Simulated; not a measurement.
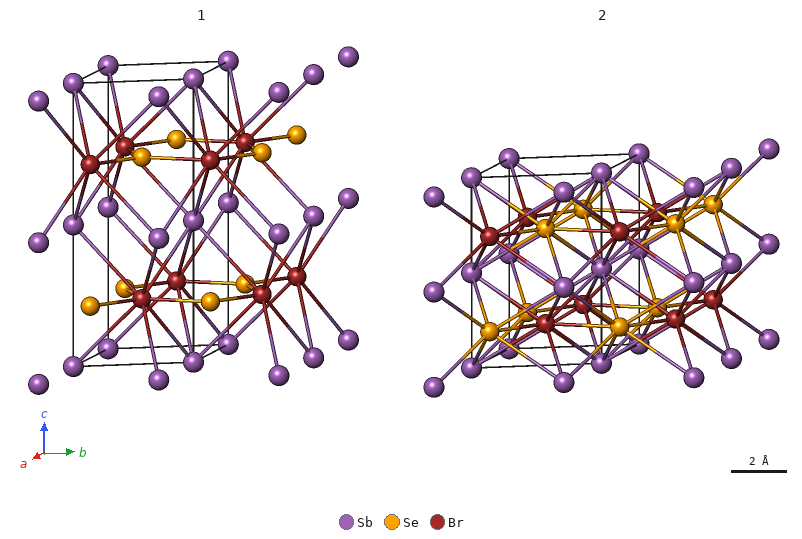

Two geometries of crystalline SbSeBr (built on the NaBeAs-194 type type), drawn at one scale. One is the start of a relaxation, the other its converged end. The picture is a ball-and-stick view of the cell of the calculation, repeated 2 × 2 × 1 with one cell outlined, seen slightly off an axis.

Level of theory: DFT, PBEsol, plane waves, PAW. Settings: plane-wave cutoff 420 eV; k-point mesh 6 × 6 × 2; occupations fermi dirac; smearing width 0.03 eV; no spin polarisation; cell and atoms relaxed; force threshold 0.01 eV/Å; at most 120 steps.

Q: Which geometry has the lower energy?

A: Structure 2 is the relaxed one. After 9 accepted moves (10 points after the start) the energy has fallen by 576 meV per atom. All forces vanish by symmetry, so only the cell relaxes. Pressure: −1.06 GPa at the start and 0.00 GPa at the end. At 1 point the geometry stayed and the basis and grid were re-selected for the new cell (energy shift of 0.1 meV per atom at most each time). The atoms keep their places relative to the cell (all moves are under 0.005 Å). The volume changes by −21.4 %, with a = b 4.508 → 4.876 Å (+8.2 %), c 10.443 → 7.017 Å (−32.8 %). Near-neighbour distances that change, for instance: Br–Sb 3.687 → 3.317 Å, Sb–Se 3.687 → 3.317 Å, Br–Se 2.603 → 2.815 Å. The space group stays P6_3/mmc (No. 194).

Timing: the PBEsol relaxation behind this (6 atoms in its input) took 87 s (wall time) on 2 threads of Intel Xeon at 2.5 GHz (Skylake/Cascade Lake), with a peak memory of 0.54 GiB. The command was `dft run input.yaml --threads 2 --pin off --max-ram 2211MiB --backend cpu --events-out ev --progress --plain --runs-dir out`. The host was shared, and the program was a development build.
